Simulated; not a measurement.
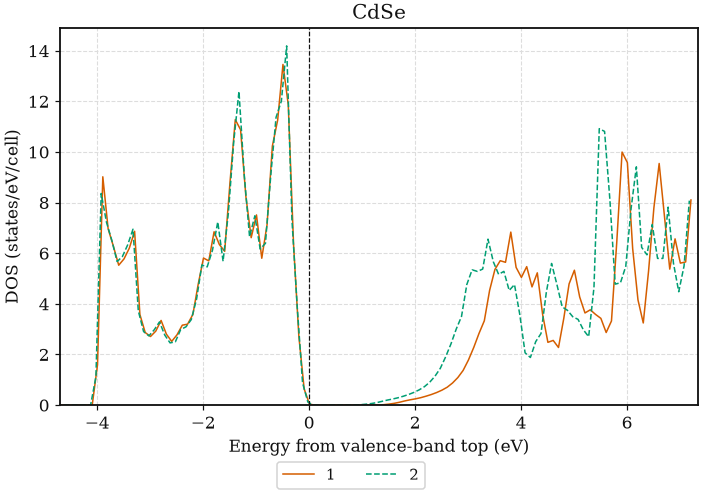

Total densities of states of CdSe, space group Pnma, 8 atoms in the cell, by two methods on the same cell. Each is counted from its own valence-band top.

**Which curve is which? The methods: r2SCAN, PBE.**

1 is r2SCAN; 2 is PBE. r2SCAN gives a gap of 1.21 eV and PBE gives a gap of 0.75 eV.

Settings. r2SCAN: DFT r2SCAN, scalar-relativistic, plane waves, PAW, no spin polarisation, 4×6×4 k mesh, 500 eV cutoff, Gaussian smearing of 0.02 eV. PBE: DFT PBE, scalar-relativistic, plane waves, PAW, no spin polarisation, 4×6×4 k mesh, 420 eV cutoff.

The structure is an invented one, so it need not be a known or stable phase.

Run times: of two timed runs behind this, the shorter took 87 s of wall time and the longer 2.5 min, on 4 threads of Intel Xeon Platinum 8259CL (Skylake/Cascade Lake). Shared hosts; development build.
